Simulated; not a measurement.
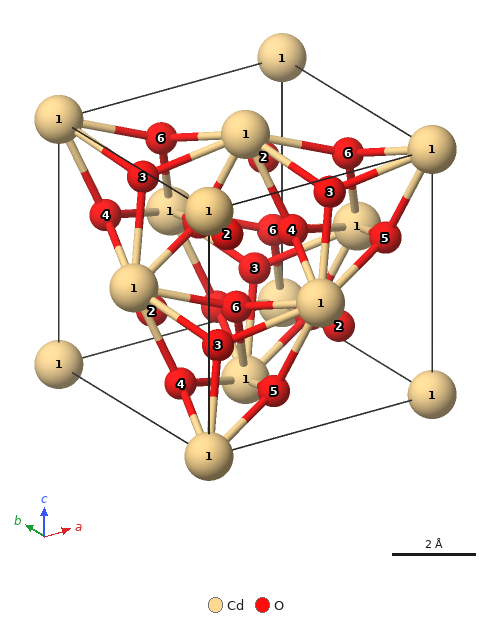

Figure 1. The input geometry (ball-and-stick view of the cell 4 times as large as that of the calculation, set on its symmetry axes, seen at an oblique angle; atoms are numbered from 1 in the order of the input).

CdO₅: single-point calculation

CdO₅ (F-43m, 6 atoms in the cell), computed with DFT PBE, scalar-relativistic, plane waves, PAW, no spin polarisation.

The structure was made by a generator, so it may or may not be a known phase. Figures and captions count atoms from 1; the log counts them from 0 in places.

### Output
```
Engine: dft, x86_64-unknown-linux-gnu
Pseudopotentials: kind: paw
Pseudopotential: Cd, paw, valence charge 20, recommended cutoff 420 eV (normal), Cd.paw
Pseudopotential: O, paw, valence charge 6, recommended cutoff 420 eV (normal), O.paw
Functional definition: PBE
  parameter kappa = 0.804
  parameter beta = 0.06672455060314922
  exchange = pbe_x(kappa = kappa, mu = beta*pi^2/3)
  correlation = pbe_c(beta = beta)
Crystal: 6 atoms, lattice volume = 69.543 Å³
Basis set: ecut = 420 eV, 1363 PW (Γ), exchange–correlation on 64×64×64 points (8 copies of the dense FFT grid, shifted against one another)
Bands: 31, of which v1, the nominal top of the filled ones, is band 25 counted from 1 (24 counted from 0)
Symmetry: 24 space group operations
Space group: F-43m (ITA 216), of the structure as read, at distance tolerance 4.1e-5 Å
k-points: 8 of 64 (time reversal used)
Non-local potential: Cd, projectors of the file, l = 0: 3, l = 1: 2, l = 2: 2, l = 3: 1
Non-local potential: O, projectors of the file, l = 0: 2, l = 1: 2, l = 2: 1
PAW form: soft (Blöchl's): semilocal exchange-correlation on the pseudo side does not see the compensation charge
PAW one-centre angular grid: Cd, 590 points (default); XC on 64 Gauss nodes
PAW one-centre angular grid: O, 110 points (default); XC on 64 Gauss nodes
Initial density: superposition of atomic densities (neutral atoms: chi_scale 0, normalization atom), corrected by the library's trained network
Initial wavefunctions: pseudopotential atomic-orbital guess
Functional: x = pbe(κ = 0.804, μ = 0.2195149727645171), c = pbe(β = 0.06672455060314922)
SCF iter   1: F=—  HF=-11069.867796 eV  |F-HF|=—  |Δ(HF+E_count)|=         —  Δρ=3.83e-2  dr2=1.50e0  ethr=1.77e-3  ⟨swp⟩=5.8  Hψ=842  notcnv=0
preconditioner: auto → Kerker (q_TF=auto, 2.582 Å⁻¹)  [metal: Δε(μ)=0.039 eV  Ē_g=9.092 eV  σ=0.100 eV  W_gap=0.22  n_scr=14 (ndim 8)  ℏωp=28.9 eV  f_vac=0.000  D(μ)=19.09/eV (n_scr^D=410)]
SCF iter   2: F=—  HF=-11069.842597 eV  |F-HF|=—  |Δ(HF+E_count)|=   2.52e-2  Δρ=1.79e-2  dr2=3.34e-1  ethr=1.77e-3  ⟨swp⟩=1.0  Hψ=312  notcnv=0
SCF iter   3: F=—  HF=-11069.836526 eV  |F-HF|=—  |Δ(HF+E_count)|=   6.07e-3  Δρ=8.97e-4  dr2=2.68e-4  ethr=6.68e-4  ⟨swp⟩=1.0  Hψ=247  notcnv=0
SCF iter   4: F=—  HF=-11069.836937 eV  |F-HF|=—  |Δ(HF+E_count)|=   4.11e-4  Δρ=3.23e-4  dr2=5.43e-5  ethr=5.37e-7  ⟨swp⟩=2.0  Hψ=377  notcnv=0
SCF iter   5: F=—  HF=-11069.836981 eV  |F-HF|=—  |Δ(HF+E_count)|=   4.37e-5  Δρ=1.06e-4  dr2=9.59e-6  ethr=1.09e-7  ⟨swp⟩=2.0  Hψ=379  notcnv=0
SCF iter   6: F=—  HF=-11069.836980 eV  |F-HF|=—  |Δ(HF+E_count)|=   1.02e-6  Δρ=3.39e-5  dr2=6.95e-7  ethr=1.92e-8  ⟨swp⟩=2.4  Hψ=317  notcnv=0
SCF iter   7: F=—  HF=-11069.836980 eV  |F-HF|=—  |Δ(HF+E_count)|=   1.54e-8  Δρ=1.86e-5  dr2=2.19e-7  ethr=2.00e-10  ⟨swp⟩=5.4  Hψ=929  notcnv=0
SCF iter   8: F=-11069.836980 eV  HF=-11069.836980 eV  |F-HF|=2.88e-8  |Δ(HF+E_count)|=   9.49e-9  Δρ=6.35e-6  dr2=3.29e-8  ethr=2.00e-10  ⟨swp⟩=3.9  Hψ=726  notcnv=0
SCF 1 converged in 8 iterations: F = -11069.836980 eV  dr2 = 3.29e-8
  greatest PAW one-centre occupation: 1.000 electrons in one spin orbital (limit 2), on the Cd atom at site 0 (counted from 0), in its partial waves of l = 1
SCF converged after 8 iterations
Free energy (F): -11069.836980 eV
Harris-Foulkes:  -11069.836980 eV  (|F-HF|=2.88e-8)
Internal energy: -11069.729525 eV  (E = F + TS)
E sigma→0 (E₀):  -11069.783253 eV
Entropy (-TS):   -0.107454 eV (-17.909 meV/atom)
Fermi energy:    5.514615 eV
--- Per-component energies (eV) ---
  E_band       = -568.923060
  E_kinetic    = 1334.195988
  E_local      = -4634.296961  (includes V_loc(G=0)·N_el)
  E_nonlocal   = 279.813563
  E_hartree    = 1916.055817
  E_xc         = -529.285460
  E_vxc        = -670.183583  (∫ρ·V_xc dr)
  E_paw        = -4865.648676  (= ΣΔE_a)
  E_vpaw       = -710.570653  (= ΣTr[D̂ρ^β])
  E_aug_tail   = 0.010913  (compensation charges beyond the density's cutoff)
  E_ewald      = -4570.574709
  E_smearing   = -0.107454  (= −TS)
  E_closure    = 0.000000  (closes the sum)
  Σ components = -11069.836980   (vs F -11069.836980, Δ=0.00e0)
--- Forces (eV/Å), atoms counted from 1 ---
  atom   1  Cd    -0.00000000     0.00000000    -0.00000000
  atom   2  O      0.00000000    -0.00000000    -0.00000000
  atom   3  O     -0.04954068     0.04954068     0.04954068
  atom   4  O     -0.04954068    -0.04954068    -0.04954068
  atom   5  O      0.04954068    -0.04954068     0.04954068
  atom   6  O      0.04954068     0.04954068    -0.04954068
  max |Σ_I F_I| component: 1.87e-16 eV/Å
--- Stress (GPa, compression-positive) ---
      -13.431331       0.000000       0.000000
        0.000000     -13.431331      -0.000000
        0.000000      -0.000000     -13.431331
  P = ⅓ Tr σ = -13.4313 GPa (-134.313 kbar)
--- Band table (eV; the first three rows and the last of 8) ---
  k-point 0: bands = ["-95.0982", "-56.1830", "-56.1830", "-56.1830", "-13.1909", "-10.2969", "-10.2969", "-10.2969", "-9.9097", "-1.1989", "-1.1989", "-1.1908", "-1.1908", "-1.1908", "-0.0150", "1.9769", "1.9769", "1.9769", "3.4202", "3.4202", "4.8893", "4.8893", "4.8893", "5.9294", "5.9294", "5.9294", "6.6193", "6.6193", "6.6193", "7.7888", "15.4367"]
  k-point 1: bands = ["-95.0982", "-56.1831", "-56.1830", "-56.1830", "-12.9171", "-10.7429", "-10.3167", "-10.3167", "-9.9321", "-1.2187", "-1.2187", "-1.0365", "-1.0365", "-1.0364", "0.5165", "1.8758", "2.0967", "2.0967", "3.2427", "3.2427", "4.6953", "5.1443", "5.1443", "5.5050", "5.5050", "5.5701", "5.9366", "6.5721", "6.5721", "8.9675", "14.8097"]
  k-point 2: bands = ["-95.0982", "-56.1831", "-56.1830", "-56.1830", "-12.4777", "-11.3480", "-10.3363", "-10.3363", "-9.9453", "-1.0747", "-1.0747", "-1.0463", "-1.0463", "-0.9511", "0.8397", "2.0131", "2.0131", "2.5648", "3.8144", "3.8144", "4.1294", "4.3542", "4.3542", "4.7372", "5.5512", "5.5512", "5.9440", "6.5546", "6.5546", "9.6110", "14.7037"]
  k-point 7: bands = ["-95.0982", "-56.1831", "-56.1831", "-56.1831", "-11.9004", "-11.8098", "-10.5773", "-10.3866", "-9.9189", "-1.0310", "-1.0259", "-1.0049", "-1.0014", "-0.9325", "1.2617", "2.1443", "2.1534", "2.7530", "3.4217", "3.5016", "3.9241", "3.9611", "4.9633", "5.1827", "5.5792", "5.6249", "5.6303", "6.0746", "6.0802", "9.9454", "15.3600"]
```

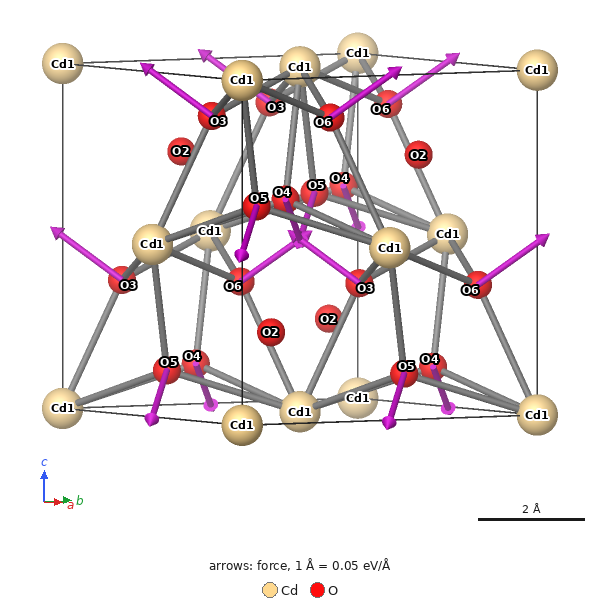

Figure 2. Forces on the atoms as pink arrows (ball-and-stick view of the cell 4 times as large as that of the calculation, set on its symmetry axes, seen at an oblique angle; atoms are numbered from 1 in the order of the input). The largest act on O3, O4, O5, O6 (0.09 eV/Å). The geometry is not a stationary point of this energy.

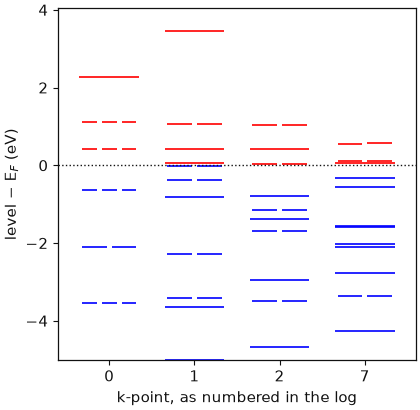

Figure 3. Kohn–Sham levels near the Fermi level (dotted) at the few k-points that the log prints; levels within 0.02 eV of each other stand side by side. The system is metallic on the full mesh.

The run was set up as follows.

### The input
```yaml
crystal:
  lattice:
    - [0.0, 3.2639355, 3.2639355]
    - [3.2639355, 0.0, 3.2639355]
    - [3.2639355, 3.2639355, 0.0]
  atoms:
    - { symbol: Cd, position: [0.0, 0.0, 0.0] }
    - { symbol: O, position: [0.25, 0.25, 0.25] }
    - { symbol: O, position: [0.125, 0.625, 0.625] }
    - { symbol: O, position: [0.625, 0.625, 0.625] }
    - { symbol: O, position: [0.625, 0.125, 0.625] }
    - { symbol: O, position: [0.625, 0.625, 0.125] }
basis:
  ecutwfc: 420
kpoints:
  mp_grid: { grid: [4, 4, 4] }
hamiltonian:
  xc: pbe
scf:
  occupations: { method: gaussian, width: 0.1 }
  lower_state_search: "off"
output:
  forces: true
  stress: true
  eigenvalues: true
```

Run as:
```bash
dft run input.yaml --threads 1 --pin off --max-ram 2560MiB --backend cpu --events-out ev --progress --plain --runs-dir out
```

### Results in brief

```json
{"quantity": "outcome", "value": "converged"}
{"quantity": "space group (tolerance 0.01 Å)", "value": "F-43m (216)"}
{"quantity": "electrons treated", "value": "50"}
{"quantity": "free energy", "value": "−11069.8370 eV"}
{"quantity": "Fermi energy", "value": "5.515 eV"}
{"quantity": "gap on the k-point mesh", "value": "none (metallic)"}
{"quantity": "pressure", "value": "−13.43 GPa"}
{"quantity": "largest force (length of the vector)", "value": "0.086 eV/Å"}
{"quantity": "hardware", "value": "1 thread of Intel Xeon @ 2.70GHz, 189 GiB of memory available, shared host"}
{"quantity": "wall time", "value": "1.6 s"}
{"quantity": "peak memory", "value": "0.34 GiB"}
```

### Notes

The cell is under a tension of 13.4 GPa at this level, so it is not at its volume of zero pressure.
